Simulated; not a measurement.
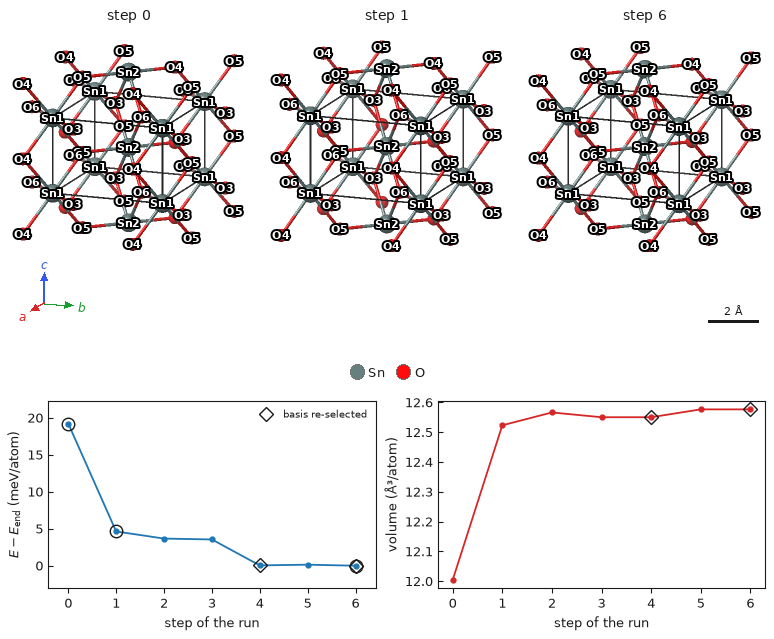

Frames of a relaxation of crystalline SnO₂ (built on the rutile type), marked on the history of the run. A ball-and-stick model of the cell of the calculation, seen slightly off an axis.

Level of theory: DFT, PBE, plane waves, PAW.

Input
```yaml
crystal:
  lattice:
    - [4.77877408, 0.0, 0.0]
    - [0.0, 4.77877408, 0.0]
    - [0.0, 0.0, 3.1539908928]
  atoms:
    - { symbol: Sn, position: [0.0, 0.0, 0.0] }
    - { symbol: Sn, position: [0.5, 0.5, 0.5] }
    - { symbol: O, position: [0.305, 0.305, 0.0] }
    - { symbol: O, position: [0.195, 0.805, 0.5] }
    - { symbol: O, position: [0.805, 0.195, 0.5] }
    - { symbol: O, position: [0.695, 0.695, 0.0] }
kpoints:
  mp_grid: { grid: [6, 6, 8] }
hamiltonian:
  xc: pbe
scf:
  occupations: { method: fermi_dirac, width: 0.02 }
relax:
  f_tol: 0.005
  cell: {}
```

Launched with:
```bash
dft run input.yaml --threads 2 --pin off --max-ram 20275MiB --backend cpu --events-out ev --progress --plain --runs-dir out
```

What happens along the run?

Answer. The largest moves relative to the cell, 0.011 Å, are those of O3, O4, O5 and O6. O3 goes along [1 1 0]. Sn stays in place. Cell: a = b 4.779 → 4.827 Å (+1.0 %), c 3.154 → 3.238 Å (+2.7 %). Volume +4.8 %. Near-neighbour distances that change, for instance: Sn1–O3 2.061 → 2.093 Å. The space group stays P4_2/mnm (No. 136). The energy falls by 19.2 meV per atom in 4 accepted moves (6 points after the start). Largest force component: 0.0034 eV/Å at the start, 0.00065 eV/Å at the end. The pressure goes from 9.81 to 0.01 GPa. At 2 points the geometry stayed and the basis and grid were re-selected for the new cell (energy shift of 3.5 meV per atom at most each time). Energy changes below include the shifts from bases selected anew. From step 0 to 1: O atoms move most (0.02 Å), volume +4.3 %, energy −14.6 meV per atom. From step 1 to 6: volume +0.4 %, energy −4.6 meV per atom.

```json
{"step": "0", "E − E(0), meV/atom": "0.00", "largest force component, eV/Å": "0.0034", "pressure, GPa": "9.81", "volume, Å³/atom": "12.004", "note": ""}
{"step": "1", "E − E(0), meV/atom": "-14.58", "largest force component, eV/Å": "0.1367", "pressure, GPa": "0.29", "volume, Å³/atom": "12.523", "note": ""}
{"step": "2", "E − E(0), meV/atom": "-15.55", "largest force component, eV/Å": "0.0209", "pressure, GPa": "-0.24", "volume, Å³/atom": "12.566", "note": ""}
{"step": "3", "E − E(0), meV/atom": "-15.67", "largest force component, eV/Å": "0.0006", "pressure, GPa": "-0.01", "volume, Å³/atom": "12.551", "note": ""}
{"step": "4", "E − E(0), meV/atom": "-19.17", "largest force component, eV/Å": "0.0013", "pressure, GPa": "0.40", "volume, Å³/atom": "12.551", "note": "same geometry, new basis"}
{"step": "5", "E − E(0), meV/atom": "-19.08", "largest force component, eV/Å": "0.0007", "pressure, GPa": "0.00", "volume, Å³/atom": "12.577", "note": ""}
{"step": "6", "E − E(0), meV/atom": "-19.22", "largest force component, eV/Å": "0.0007", "pressure, GPa": "0.01", "volume, Å³/atom": "12.577", "note": "same geometry, new basis"}
```

Cost: a run of the PBE relaxation behind this (6 atoms in its input) took 12 s on 2 threads of AMD EPYC 7R13 (Zen 3), with a peak memory of 0.63 GiB. The host was shared, so the time is rough. The program was a development build.
